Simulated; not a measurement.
**Two runs on GaN**

System: GaN (4 atoms in the cell).
Method of run 1: DFT, PBEsol, plane waves, PAW, no spin polarisation.

The structure was built on a prototype by a generator. The geometry comes from this level: r2SCAN. Text and figures count atoms from 1; the logs count them from 0 in places.

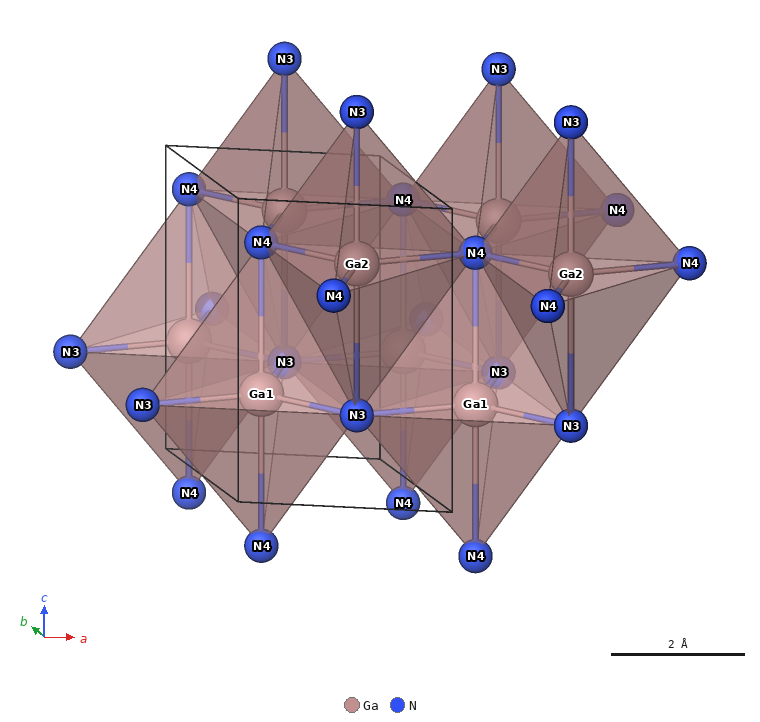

Fig. 1: The structure as given in the input (polyhedral view of the cell of the calculation, repeated 2 × 2 × 1, seen slightly off an axis; polyhedra are completed across the faces of the cell; atoms are numbered from 1 in the order of the input). An atom can appear more than once, as a periodic image.

**Input file, run 1**
```yaml
crystal:
  lattice:
    - [3.3000346668, 0.0, 0.0]
    - [-1.6500173334, 2.8579138548, 0.0]
    - [0.0, 0.0, 4.7558752377]
  atoms:
    - { symbol: Ga, position: [0.3333333333, 0.6666666667, 0.25] }
    - { symbol: Ga, position: [0.6666666667, 0.3333333333, 0.75] }
    - { symbol: "N", position: [0.6666666667, 0.3333333333, 0.25] }
    - { symbol: "N", position: [0.3333333333, 0.6666666667, 0.75] }
kpoints:
  mp_grid: { grid: [6, 6, 4] }
hamiltonian:
  xc: pbesol
scf:
  occupations: { method: fixed }
  n_extra_bands: 5
output:
  forces: true
  stress: true
  eigenvalues: true
```

Command:
```bash
dft run input.yaml --threads 4 --pin off --max-ram 3686MiB --backend cpu --events-out ev --progress --plain --runs-dir out
```

Hardware: 4 threads of Arm Neoverse N1, 112 GiB of memory available, shared host.

**Output, shortened to warnings, some set-up lines, iterations and results (run 1)**
```
Basis set: ecut = 420 eV, 915 PW (Γ), exchange–correlation on 48×48×64 points (8 copies of the dense FFT grid, shifted against one another)
Symmetry: 24 space group operations
k-points: 21 of 144
Initial density: superposition of atomic densities (neutral atoms: chi_scale 0, normalization atom), corrected by the library's trained network
[...]
SCF iter   1: F=—  HF=-8244.765084 eV  |F-HF|=—  |Δ(HF+E_count)|=         —  Δρ=9.21e-3  dr2=3.47e-2  ethr=1.77e-3  ⟨swp⟩=4.2  Hψ=1722  notcnv=0  defer=44
SCF iter   2: F=—  HF=-8244.755345 eV  |F-HF|=—  |Δ(HF+E_count)|=   9.74e-3  Δρ=1.48e-3  dr2=7.50e-4  ethr=9.64e-5  ⟨swp⟩=2.1  Hψ=806  notcnv=0  defer=62
SCF iter   3: F=—  HF=-8244.755399 eV  |F-HF|=—  |Δ(HF+E_count)|=   5.43e-5  Δρ=6.53e-4  dr2=8.45e-5  ethr=2.08e-6  ⟨swp⟩=2.0  Hψ=631  notcnv=0  defer=60
SCF iter   4: F=—  HF=-8244.755453 eV  |F-HF|=—  |Δ(HF+E_count)|=   5.44e-5  Δρ=5.99e-5  dr2=8.52e-7  ethr=2.35e-7  ⟨swp⟩=2.0  Hψ=665  notcnv=0  defer=48
SCF iter   5: F=—  HF=-8244.755455 eV  |F-HF|=—  |Δ(HF+E_count)|=   1.31e-6  Δρ=2.43e-5  dr2=2.13e-7  ethr=2.37e-9  ⟨swp⟩=2.0  Hψ=840  notcnv=0  defer=50
SCF iter   6: F=-8244.755454 eV  HF=-8244.755454 eV  |F-HF|=1.54e-9  |Δ(HF+E_count)|=   2.01e-7  Δρ=8.91e-6  dr2=1.59e-8  ethr=2.78e-10  ⟨swp⟩=9.0  Hψ=2500  notcnv=0
SCF 1 converged in 6 iterations: F = -8244.755454 eV  dr2 = 1.59e-8
SCF converged after 6 iterations
Free energy (F): -8244.755454 eV
Harris-Foulkes:  -8244.755454 eV  (|F-HF|=1.54e-9)
Internal energy: -8244.755454 eV  (E = F + TS)
E sigma→0 (E₀):  -8244.755454 eV
Fermi energy:    10.450049 eV
--- Per-component energies (eV) ---
  E_band       = -6.959594
  E_kinetic    = 493.568255
  E_local      = -3860.966762  (includes V_loc(G=0)·N_el)
  E_nonlocal   = 952.206330
  E_hartree    = 1776.184416
  E_xc         = -255.031686
  E_vxc        = -267.324704  (∫ρ·V_xc dr)
  E_paw        = -4153.427957  (= ΣΔE_a)
  E_vpaw       = -876.804129  (= ΣTr[D̂ρ^β])
  E_aug_tail   = 0.000075  (compensation charges beyond the density's cutoff)
  E_ewald      = -3199.070278
  E_core_change = 1.782153  (= ΣΔE_core)
  E_smearing   = -0.000000  (= −TS)
  E_closure    = 0.000000  (closes the sum)
  Σ components = -8244.755454   (vs F -8244.755454, Δ=0.00e0)
--- Forces (eV/Å), atoms counted from 1 ---
  atom   1  Ga    -0.00000000    -0.00000000    -0.00000000
  atom   2  Ga    -0.00000000     0.00000000     0.00000000
  atom   3  N      0.00000000     0.00000000    -0.00000000
  atom   4  N     -0.00000000    -0.00000000     0.00000000
  max |Σ_I F_I| component: 1.43e-16 eV/Å
--- Stress (GPa, compression-positive) ---
        0.400414      -0.000000      -0.000000
        0.000000       0.400414       0.000000
       -0.000000       0.000000      -0.589523
  P = ⅓ Tr σ = 0.0704 GPa (0.704 kbar)
```

Run 2 used a changed input.

**The two runs side by side**

```tsv
quantity	run 1	run 2
outcome	converged	converged
free energy per atom (eV)	−2061.1889	−2061.4213
gap on the mesh (eV)	1.40	1.40
pressure (GPa)	0.07	−3.08
largest force (eV/Å)	0.000	0.000
SCF iterations	6	6
irreducible k-points	21	21
plane waves at Γ	915	915
wall time (shared host)	0.81 s	0.99 s
```

What was changed in the input?

The change (lines with − go, lines with + come):
```diff
+  dispersion: d4
```

The total energies belong to different models, so their difference says nothing on which is more stable or more accurate. The pressure goes from 0.07 to −3.08 GPa. The dispersion correction adds attraction between all atoms, which pulls the cell inwards and lowers the pressure. The number of SCF iterations is the same.

**Output, shortened to warnings, some set-up lines, iterations and results (run 2)**
```
Basis set: ecut = 420 eV, 915 PW (Γ), exchange–correlation on 48×48×64 points (8 copies of the dense FFT grid, shifted against one another)
Symmetry: 24 space group operations
k-points: 21 of 144
Initial density: superposition of atomic densities (neutral atoms: chi_scale 0, normalization atom), corrected by the library's trained network
[...]
SCF iter   1: F=—  HF=-8245.694756 eV  |F-HF|=—  |Δ(HF+E_count)|=         —  Δρ=9.21e-3  dr2=3.47e-2  ethr=1.77e-3  ⟨swp⟩=4.2  Hψ=1722  notcnv=0  defer=44
SCF iter   2: F=—  HF=-8245.685017 eV  |F-HF|=—  |Δ(HF+E_count)|=   9.74e-3  Δρ=1.48e-3  dr2=7.50e-4  ethr=9.64e-5  ⟨swp⟩=2.1  Hψ=806  notcnv=0  defer=62
SCF iter   3: F=—  HF=-8245.685071 eV  |F-HF|=—  |Δ(HF+E_count)|=   5.43e-5  Δρ=6.53e-4  dr2=8.45e-5  ethr=2.08e-6  ⟨swp⟩=2.0  Hψ=631  notcnv=0  defer=60
SCF iter   4: F=—  HF=-8245.685125 eV  |F-HF|=—  |Δ(HF+E_count)|=   5.44e-5  Δρ=5.99e-5  dr2=8.52e-7  ethr=2.35e-7  ⟨swp⟩=2.0  Hψ=665  notcnv=0  defer=48
SCF iter   5: F=—  HF=-8245.685127 eV  |F-HF|=—  |Δ(HF+E_count)|=   1.31e-6  Δρ=2.43e-5  dr2=2.13e-7  ethr=2.37e-9  ⟨swp⟩=2.0  Hψ=840  notcnv=0  defer=50
SCF iter   6: F=-8245.685126 eV  HF=-8245.685126 eV  |F-HF|=1.54e-9  |Δ(HF+E_count)|=   2.01e-7  Δρ=8.91e-6  dr2=1.59e-8  ethr=2.78e-10  ⟨swp⟩=9.0  Hψ=2500  notcnv=0
SCF 1 converged in 6 iterations: F = -8245.685126 eV  dr2 = 1.59e-8
SCF converged after 6 iterations
Free energy (F): -8245.685126 eV
Harris-Foulkes:  -8245.685126 eV  (|F-HF|=1.54e-9)
Internal energy: -8245.685126 eV  (E = F + TS)
E sigma→0 (E₀):  -8245.685126 eV
Fermi energy:    10.450049 eV
--- Per-component energies (eV) ---
  E_band       = -6.959594
  E_kinetic    = 493.568255
  E_local      = -3860.966762  (includes V_loc(G=0)·N_el)
  E_nonlocal   = 952.206330
  E_hartree    = 1776.184416
  E_xc         = -255.031686
  E_vxc        = -267.324704  (∫ρ·V_xc dr)
  E_paw        = -4153.427957  (= ΣΔE_a)
  E_vpaw       = -876.804129  (= ΣTr[D̂ρ^β])
  E_aug_tail   = 0.000075  (compensation charges beyond the density's cutoff)
  E_ewald      = -3199.070278
  E_disp       = -0.929672  (pairwise vdW)
  E_core_change = 1.782153  (= ΣΔE_core)
  E_smearing   = -0.000000  (= −TS)
  E_closure    = 0.000000  (closes the sum)
  Σ components = -8245.685126   (vs F -8245.685126, Δ=0.00e0)
--- Forces (eV/Å), atoms counted from 1 ---
  atom   1  Ga    -0.00000000    -0.00000000    -0.00000000
  atom   2  Ga    -0.00000000     0.00000000     0.00000000
  atom   3  N      0.00000000     0.00000000    -0.00000000
  atom   4  N     -0.00000000    -0.00000000     0.00000000
  max |Σ_I F_I| component: 1.43e-16 eV/Å
--- Stress (GPa, compression-positive) ---
       -2.924748      -0.000000      -0.000000
        0.000000      -2.924748       0.000000
       -0.000000       0.000000      -3.390418
  P = ⅓ Tr σ = -3.0800 GPa (-30.800 kbar)
```
